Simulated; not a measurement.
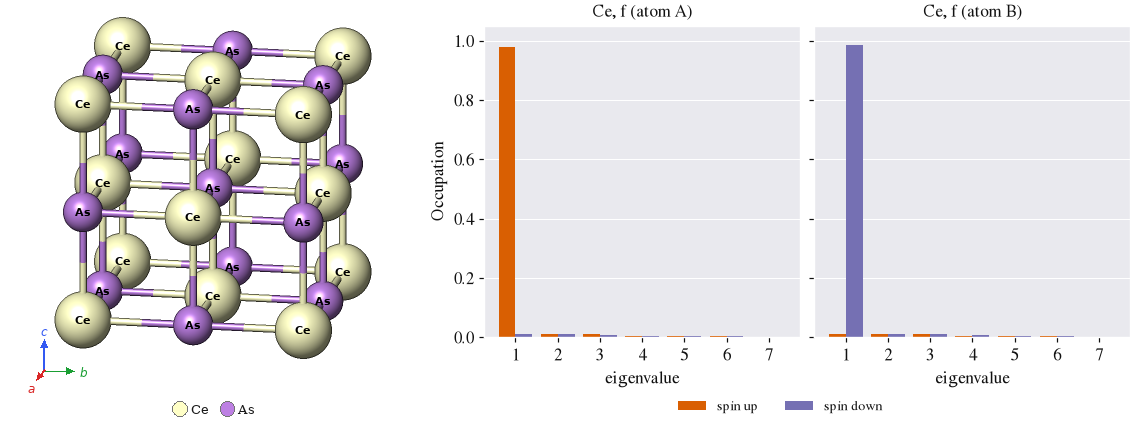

Eigenvalues of the local occupation matrix of the f shell, one panel for each unlike atom (Löwdin-orthogonalised atomic projectors). The structure is drawn too.

Calculation on CeAs, space group Fm-3m, 4 atoms in the cell, a structure borrowed from another compound.

DFT with PBE, PAW plane waves, Ueff = 5.08 eV on Ce f, spin-polarised, 6×6×6 k mesh, 420 eV cutoff, Gaussian smearing of 0.02 eV.

Question: What configuration do these occupations show?

Answer: Counting eigenvalues over 0.6 as filled, Ce (atom A) has 1 filled f state (f¹), 1 up and 0 down; the eigenvalues sum to 1.1; Ce (atom B) has 1 filled f state (f¹), 0 up and 1 down; the eigenvalues sum to 1.1.

The run may have settled in a state above the lowest, so this need not be the ground state. The structure was built from a prototype or by substitution, so it need not be a known phase. The cell is at 11 GPa in this functional.

The run behind this (4 atoms in its input) took 16 min (wall time) on one thread (processor not recorded). Launch command: `dft run input.yaml --threads 1 --pin off --max-ram 2560MiB --backend cpu --events-out ev --progress --plain --runs-dir out`. The program was a development build.
